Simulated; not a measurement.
Geometry relaxation, with input and output: AlGa3N4

- system: AlGa3N4 (P-4m2, 8 atoms in the cell)
- method: DFT PBE, scalar-relativistic, plane waves, PAW, no spin polarisation

The structure was made by a generator, so it may or may not be a known phase.

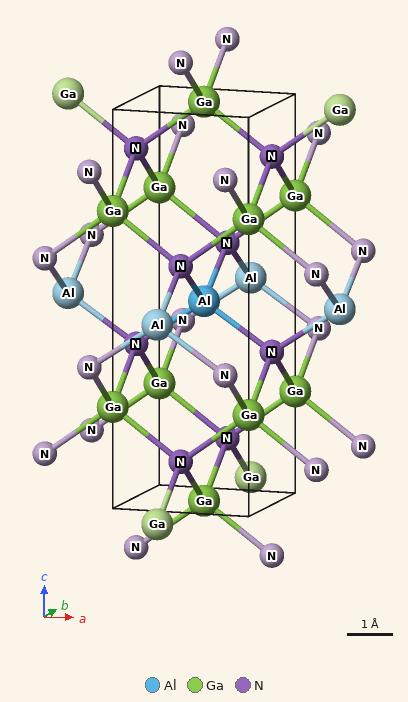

Fig. 1: The input geometry (ball-and-stick view of the cell of the calculation, seen slightly off an axis; neighbours outside the cell are drawn fainter). An atom can appear more than once, as a periodic image.

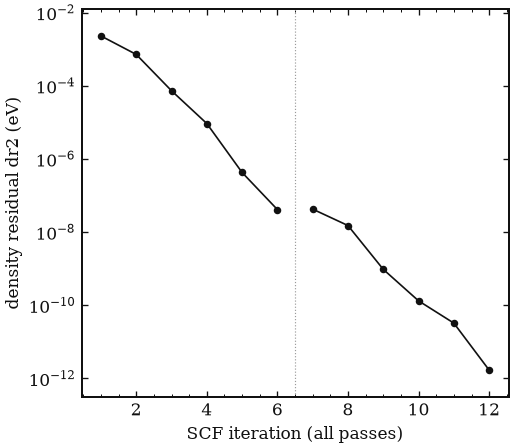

Fig. 2: Convergence of the self-consistent field: density residual dr2 against the SCF iteration. The dotted lines part the SCF passes of the relaxation: geometry steps, rejected trials and re-solves on a re-selected basis. The passes take 6 and 6 iterations.

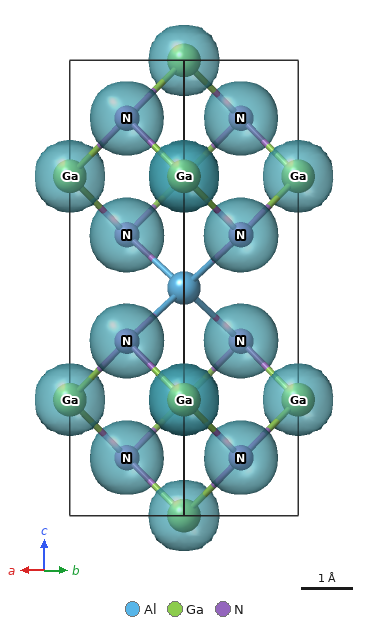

Fig. 3: Isosurface of the valence charge density (pseudo) at 1 e/Å³ (cyan), seen along [110]. Sticks mark near contacts. The outline is the cell set on symmetry axes. At this value the density breaks into separate islands; it holds about 65 % of the electrons treated as valence (semicore included). It is pinched off along the Al–N (1.91 Å) and Ga–N (1.96 Å) contacts. On the grid the lowest density along these lines, outside the cores, is 0.55 e/Å³ (Al–N, 1.91 Å) and 0.7 e/Å³ (Ga–N, 1.96 Å). In a PAW calculation such maps are meaningful between the atoms, not at the nuclei.

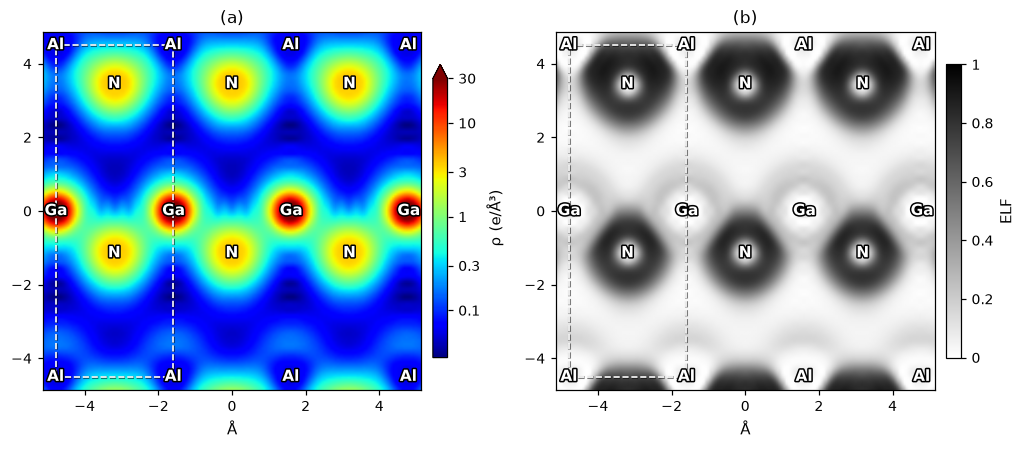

Fig. 4: (a) valence pseudo-density; (b) electron localisation function on the (010) plane of the conventional cell. The section cuts through Al, Ga and N sites. Ga–N (1.96 Å): the density is about 0.72 e/Å³ at the midpoint; the ELF is about 0.45 at the midpoint. Away from the nuclei the density in this plane falls to 0.03 e/Å³ at its lowest.

The input and output of the run follow.

Input:
```yaml
crystal:
  lattice:
    - [3.1929258829, 0.0, 0.0]
    - [0.0, 3.1929258829, 0.0]
    - [0.0, 0.0, 9.0066911761]
  atoms:
    - { symbol: Al, position: [0.5, 0.5, 0.5] }
    - { symbol: Ga, position: [0.0, 0.0, 0.7454523645] }
    - { symbol: Ga, position: [0.0, 0.0, 0.2545476355] }
    - { symbol: Ga, position: [0.5, 0.5, 0.0] }
    - { symbol: "N", position: [0.5, 0.0, 0.6169846189] }
    - { symbol: "N", position: [0.0, 0.5, 0.3830153811] }
    - { symbol: "N", position: [0.5, 0.0, 0.1271291123] }
    - { symbol: "N", position: [0.0, 0.5, 0.8728708877] }
basis:
  ecutwfc: 420
kpoints:
  mp_grid: { grid: [8, 8, 4] }
hamiltonian:
  xc: pbe
scf:
  occupations: { method: gaussian, width: 0.02 }
output:
  forces: true
  stress: true
  eigenvalues: true
  write_density: true
  write_potential: true
  elf: true
  volumetric_format: npy
relax:
  adjacent_minimum: "off"
  f_tol: 0.01
  max_steps: 80
  cell: { stress_tol: 0.05 }
```

Launched with:
```bash
dft run input.yaml --threads 1 --pin off --max-ram 2560MiB --backend cpu --events-out ev --progress --plain --runs-dir out
```

What the program printed:
```
Engine: dft, aarch64-unknown-linux-gnu
Pseudopotentials: kind: paw
Pseudopotential: Al, paw, valence charge 3, recommended cutoff 420 eV (normal), Al.paw
Pseudopotential: Ga, paw, valence charge 13, recommended cutoff 420 eV (normal), Ga.paw
Pseudopotential: N, paw, valence charge 5, recommended cutoff 420 eV (normal), N.paw
Functional definition: PBE
  parameter kappa = 0.804
  parameter beta = 0.06672455060314922
  exchange = pbe_x(kappa = kappa, mu = beta*pi^2/3)
  correlation = pbe_c(beta = beta)
Crystal: 8 atoms, lattice volume = 91.821 Å³
Basis set: ecut = 420 eV, 1815 PW (Γ), exchange–correlation on 48×48×128 points (8 copies of the dense FFT grid, shifted against one another)
Bands: 39, of which v1, the nominal top of the filled ones, is band 31 counted from 1 (30 counted from 0)
Symmetry: 8 space group operations
Space group: P-4m2 (ITA 115), of the structure as read, at distance tolerance 4.5e-5 Å
k-points: 45 of 256 (time reversal used)
Non-local potential: Al, projectors of the file, l = 0: 2, l = 1: 2, l = 2: 1
Non-local potential: Ga, projectors of the file, l = 0: 2, l = 1: 2, l = 2: 3, l = 3: 1
Non-local potential: N, projectors of the file, l = 0: 2, l = 1: 2, l = 2: 1
PAW form: soft (Blöchl's): semilocal exchange-correlation on the pseudo side does not see the compensation charge
PAW one-centre angular grid: Al, 110 points (default); XC on 64 Gauss nodes
PAW one-centre angular grid: Ga, 590 points (default); XC on 64 Gauss nodes
PAW one-centre angular grid: N, 110 points (default); XC on 64 Gauss nodes
Initial density: superposition of atomic densities (neutral atoms: chi_scale 0, normalization atom), corrected by the library's trained network
Initial wavefunctions: pseudopotential atomic-orbital guess
Functional: x = pbe(κ = 0.804, μ = 0.2195149727645171), c = pbe(β = 0.06672455060314922)
SCF iter   1: F=—  HF=-13427.916048 eV  |F-HF|=—  |Δ(HF+E_count)|=         —  Δρ=1.00e-3  dr2=2.30e-3  ethr=1.77e-3  ⟨swp⟩=6.7  Hψ=6920  notcnv=0  defer=3
preconditioner: auto → Resta (q_TF=auto, 2.555 Å⁻¹)  ε∞=4.6  [insulator: Δε(μ)=2.047 eV  Ē_g=15.998 eV  σ=0.020 eV  W_gap=1.00  n_scr=26 (ndim 8)  ℏωp=30.5 eV  f_vac=0.000  D(μ)=0.00/eV (n_scr^D=0)  ε∞_Penn≈4.6]
SCF iter   2: F=—  HF=-13427.916618 eV  |F-HF|=—  |Δ(HF+E_count)|=   5.71e-4  Δρ=5.73e-4  dr2=7.18e-4  ethr=3.72e-6  ⟨swp⟩=2.0  Hψ=3345  notcnv=0  defer=43
SCF iter   3: F=—  HF=-13427.916706 eV  |F-HF|=—  |Δ(HF+E_count)|=   8.80e-5  Δρ=2.63e-4  dr2=7.31e-5  ethr=1.16e-6  ⟨swp⟩=2.0  Hψ=2811  notcnv=0  defer=43
SCF iter   4: F=—  HF=-13427.916729 eV  |F-HF|=—  |Δ(HF+E_count)|=   2.30e-5  Δρ=9.07e-5  dr2=9.28e-6  ethr=1.18e-7  ⟨swp⟩=2.0  Hψ=2946  notcnv=0  defer=43
SCF iter   5: F=—  HF=-13427.916728 eV  |F-HF|=—  |Δ(HF+E_count)|=   9.08e-7  Δρ=2.78e-5  dr2=4.26e-7  ethr=1.50e-8  ⟨swp⟩=2.3  Hψ=2356  notcnv=0  defer=43
SCF iter   6: F=-13427.916729 eV  HF=-13427.916729 eV  |F-HF|=1.57e-8  |Δ(HF+E_count)|=   4.64e-7  Δρ=7.01e-6  dr2=4.13e-8  ethr=1.61e-10  ⟨swp⟩=11.8  Hψ=11503  notcnv=0
SCF 1 converged in 6 iterations: F = -13427.916729 eV  dr2 = 4.13e-8
  greatest PAW one-centre occupation: 0.995 electrons in one spin orbital (limit 2), on the Ga atom at site 1 (counted from 0), in its partial waves of l = 2
relax step   1: F+E_penalty+E_count = -13427.91672871 eV  Δ(F+E_penalty+E_count) = +0.000e0 eV  max|allowed force component| = 3.768e-3 eV/Å  Δτ_max = 0.0000 Å  P = +0.012 GPa  Ω = 91.821 Å³  (6 SCF iters, dr2 threshold 1.00e-7 eV, accepted)
Initial density: handed on by an earlier stage of this run
Initial wavefunctions: pseudopotential atomic-orbital guess (no wavefunctions were taken with the density)
iter 1 solved again at ethr=3.48e-8 eV; its pass at ethr=3.10e-3 eV (dr2=2.16e-5 eV) is discarded
SCF iter   1: F=—  HF=-13427.916667 eV  |F-HF|=—  |Δ(HF+E_count)|=         —  Δρ=7.32e-6  dr2=4.24e-8  ethr=3.48e-8  ⟨swp⟩=3.0  Hψ=12083  notcnv=0
preconditioner: auto → Resta (q_TF=auto, 2.555 Å⁻¹)  ε∞=4.6  [insulator: Δε(μ)=2.047 eV  Ē_g=15.999 eV  σ=0.020 eV  W_gap=1.00  n_scr=26 (ndim 8)  ℏωp=30.5 eV  f_vac=0.000  D(μ)=0.00/eV (n_scr^D=0)  ε∞_Penn≈4.6]
SCF iter   2: F=—  HF=-13427.916729 eV  |F-HF|=—  |Δ(HF+E_count)|=   6.18e-5  Δρ=4.23e-6  dr2=1.51e-8  ethr=6.84e-11  ⟨swp⟩=2.0  Hψ=3150  notcnv=0
SCF iter   3: F=—  HF=-13427.916729 eV  |F-HF|=—  |Δ(HF+E_count)|=   1.23e-8  Δρ=1.27e-6  dr2=9.59e-10  ethr=2.44e-11  ⟨swp⟩=2.8  Hψ=3219  notcnv=0
SCF iter   4: F=—  HF=-13427.916729 eV  |F-HF|=—  |Δ(HF+E_count)|=  7.28e-12  Δρ=5.22e-7  dr2=1.32e-10  ethr=1.55e-12  ⟨swp⟩=2.0  Hψ=3075  notcnv=0
iter 5 did not close the SCF: its close was put off for the readings that it lacked (scf_convergence_deferred on its scf_iter line)
SCF iter   5: F=-13427.916729 eV  HF=-13427.916729 eV  |F-HF|=2.91e-11  |Δ(HF+E_count)|=  8.37e-11  Δρ=2.49e-7  dr2=3.25e-11  ethr=1.00e-12  ⟨swp⟩=2.8  Hψ=2457  notcnv=0
SCF iter   6: F=-13427.916729 eV  HF=-13427.916729 eV  |F-HF|=7.28e-12  |Δ(HF+E_count)|=  4.18e-11  Δρ=4.26e-8  dr2=1.69e-12  ethr=1.00e-12  ⟨swp⟩=4.1  Hψ=7300  notcnv=0
SCF 2 converged in 6 iterations: F = -13427.916729 eV  dr2 = 1.69e-12
relax step   2: F+E_penalty+E_count = -13427.91672872 eV  Δ(F+E_penalty+E_count) = -1.411e-8 eV  max|allowed force component| = 3.731e-3 eV/Å  Δτ_max = 0.0000 Å  P = +0.012 GPa  Ω = 91.821 Å³  stress off target by 2.85e-2 GPa  SCF on the basis re-selected at this cell (its energy is not comparable with the rows above)  (6 SCF iters)
basis re-selected at this cell: Δ(F+E_penalty+E_count) = -1.411e-8 eV, ΔP = +0.000 GPa vs the last step (what re-selecting the basis moved, of the pressure what is left beyond the Pulay correction that the steps carried, after the strain that the cell walked since its last selection, with what the two solves' SCF thresholds leave and, on support functions, any second-order correction that the steps lacked; it is no measure of the basis error at this ecutwfc). This SCF's stress stands 2.85e-2 GPa from its target on what of the cell is left free (relax.cell.stress_tol is 5.00e-2 GPa) and its largest allowed force component is 3.73e-3 eV/Å (relax.f_tol is 1.00e-2 eV/Å): within both
SCF converged after 6 iterations
Free energy (F): -13427.916729 eV
Harris-Foulkes:  -13427.916729 eV  (|F-HF|=7.28e-12)
Internal energy: -13427.916729 eV  (E = F + TS)
E sigma→0 (E₀):  -13427.916729 eV
Fermi energy:    9.727668 eV
--- Per-component energies (eV) ---
  E_band       = -33.550018
  E_kinetic    = 896.446833
  E_local      = -6936.787707  (includes V_loc(G=0)·N_el)
  E_nonlocal   = 1477.972176
  E_hartree    = 3186.293830
  E_xc         = -486.779212
  E_vxc        = -508.454588  (∫ρ·V_xc dr)
  E_paw        = -6955.944314  (= ΣΔE_a)
  E_vpaw       = -1335.314710  (= ΣTr[D̂ρ^β])
  E_aug_tail   = 0.000329  (compensation charges beyond the density's cutoff)
  E_ewald      = -4609.118665
  E_smearing   = -0.000000  (= −TS)
  E_closure    = 0.000000  (closes the sum)
  Σ components = -13427.916729   (vs F -13427.916729, Δ=0.00e0)
--- Forces (eV/Å), atoms counted from 1 ---
  atom   1  Al    -0.00000000     0.00000000     0.00000000
  atom   2  Ga    -0.00000000     0.00000000     0.00373106
  atom   3  Ga    -0.00000000     0.00000000    -0.00373106
  atom   4  Ga    -0.00000000     0.00000000     0.00000000
  atom   5  N      0.00000000     0.00000000    -0.00116152
  atom   6  N      0.00000000     0.00000000     0.00116152
  atom   7  N      0.00000000     0.00000000     0.00010833
  atom   8  N      0.00000000     0.00000000    -0.00010833
  max |Σ_I F_I| component: 2.49e-18 eV/Å
--- Stress (GPa, compression-positive) ---
        0.004123       0.000000      -0.000000
        0.000000       0.004123       0.000000
       -0.000000       0.000000       0.028509
  P = ⅓ Tr σ = 0.0123 GPa (0.123 kbar)
--- Band table (eV; the first three rows and the last of 45) ---
  k-point 0: bands = ["-6.8428", "-6.1776", "-6.1547", "-5.5330", "-4.5893", "-4.5893", "-4.5197", "-4.5195", "-4.5077", "-4.5077", "-4.3911", "-4.3911", "-4.3784", "-4.3472", "-4.3302", "-4.3161", "-4.2761", "-4.1316", "-2.8809", "2.9304", "5.0215", "5.7270", "6.2263", "6.2263", "7.1893", "7.1893", "7.4722", "7.4722", "8.6087", "8.7043", "8.7043", "10.7509", "12.1019", "13.5019", "13.5641", "15.5477", "16.1876", "16.9250", "19.2266"]
  k-point 1: bands = ["-6.7863", "-6.3825", "-6.0267", "-5.5277", "-4.5902", "-4.5902", "-4.5446", "-4.5192", "-4.5059", "-4.5059", "-4.4252", "-4.3920", "-4.3920", "-4.3565", "-4.3302", "-4.3162", "-4.2761", "-3.9145", "-3.0264", "3.1184", "4.4978", "6.2968", "6.2968", "6.3089", "6.8855", "6.8855", "7.8047", "7.8047", "8.1625", "8.6028", "8.6028", "11.2232", "12.2609", "13.0962", "13.3103", "15.6089", "16.1442", "17.3376", "19.0020"]
  k-point 2: bands = ["-6.6677", "-6.5646", "-5.9832", "-5.5226", "-4.5911", "-4.5911", "-4.5694", "-4.5187", "-4.5042", "-4.5042", "-4.4430", "-4.3928", "-4.3928", "-4.3571", "-4.3302", "-4.3162", "-4.2761", "-3.6486", "-3.2584", "3.4327", "4.0170", "6.4366", "6.4366", "6.6299", "6.6299", "6.9462", "7.5464", "8.0970", "8.0970", "8.4239", "8.4239", "11.8948", "12.3873", "12.7686", "12.7865", "15.6943", "16.0625", "18.1727", "18.2194"]
  k-point 44: bands = ["-5.9462", "-5.9462", "-5.4593", "-5.4593", "-4.5288", "-4.5201", "-4.5025", "-4.4195", "-4.4195", "-4.3591", "-4.3547", "-4.3441", "-4.3266", "-4.2912", "-4.2793", "-3.0240", "-3.0240", "-2.4875", "-2.4875", "2.8189", "3.0301", "3.0842", "3.8305", "5.5049", "5.6785", "5.6785", "5.7712", "5.8467", "5.8746", "5.8872", "5.8872", "13.0792", "13.0792", "13.3976", "13.3976", "15.7952", "16.0725", "16.1102", "18.1328"]
--- Relaxed structure (1 steps of the walk, 1 accepted, 1 SCFs on fresh bases) ---
  F+E_penalty+E_count = -13427.91672872 eV   max|allowed force component| = 3.731e-3 eV/Å   (the final SCF, on the basis selected at the relaxed cell)
  cell:  # Å, volume = 91.8212 Å³
    - [3.1929258829, 0.0, 0.0]
    - [0.0, 3.1929258829, 0.0]
    - [0.0, 0.0, 9.0066911761]
  atoms:
    - { symbol: Al, position: [0.5, 0.5, 0.5] }
    - { symbol: Ga, position: [0.0, 0.0, 0.7454523645000001] }
    - { symbol: Ga, position: [0.0, 0.0, 0.2545476355] }
    - { symbol: Ga, position: [0.5, 0.5, 0.0] }
    - { symbol: N, position: [0.5, 0.0, 0.6169846189] }
    - { symbol: N, position: [0.0, 0.5, 0.3830153811] }
    - { symbol: N, position: [0.5, 0.0, 0.12712911230000004] }
    - { symbol: N, position: [0.0, 0.5, 0.8728708877000001] }
```

Trajectory as extended XYZ (Å, eV, eV/Å), 2 frames, from step=1 to step=2:
```
8
Lattice="3.1929 0.0000 0.0000 0.0000 3.1929 0.0000 0.0000 0.0000 9.0067" Properties=species:S:1:pos:R:3:forces:R:3 step=1 energy=-13427.91673 pressure_GPa=0.01
Al    1.5965    1.5965    4.5033    0.0000   0.0000   0.0000
Ga    0.0000    0.0000    6.7141    0.0000   0.0000   0.0038
Ga    0.0000    0.0000    2.2926    0.0000   0.0000  -0.0038
Ga    1.5965    1.5965    0.0000    0.0000   0.0000   0.0000
N     1.5965    0.0000    5.5570    0.0000   0.0000  -0.0013
N     0.0000    1.5965    3.4497    0.0000   0.0000   0.0013
N     1.5965    0.0000    1.1450    0.0000   0.0000   0.0001
N     0.0000    1.5965    7.8617    0.0000   0.0000  -0.0001
8
Lattice="3.1929 0.0000 0.0000 0.0000 3.1929 0.0000 0.0000 0.0000 9.0067" Properties=species:S:1:pos:R:3:forces:R:3 step=2 energy=-13427.91673 pressure_GPa=0.01
Al    1.5965    1.5965    4.5033    0.0000   0.0000   0.0000
Ga    0.0000    0.0000    6.7141    0.0000   0.0000   0.0037
Ga    0.0000    0.0000    2.2926    0.0000   0.0000  -0.0037
Ga    1.5965    1.5965    0.0000    0.0000   0.0000   0.0000
N     1.5965    0.0000    5.5570    0.0000   0.0000  -0.0012
N     0.0000    1.5965    3.4497    0.0000   0.0000   0.0012
N     1.5965    0.0000    1.1450    0.0000   0.0000   0.0001
N     0.0000    1.5965    7.8617    0.0000   0.0000  -0.0001
```

Results in brief:

| quantity | value |
| --- | --- |
| outcome | converged |
| space group (tolerance 0.01 Å) | P-4m2 (115) |
| electrons treated | 62 |
| free energy | −13427.9167 eV |
| Fermi energy | 9.728 eV |
| gap on the k-point mesh | 2.05 eV |
| pressure | 0.01 GPa |
| final volume | 91.82 Å³ |
| largest force (length of the vector) at the end | 0.004 eV/Å |
| final cell | a = 3.193 Å, b = 3.193 Å, c = 9.007 Å, α = 90.00°, β = 90.00°, γ = 90.00° |
| hardware | 1 thread of Arm Neoverse V1, 24 GiB of memory available, shared host |
| wall time | 35 s |
| peak memory | 0.4 GiB |
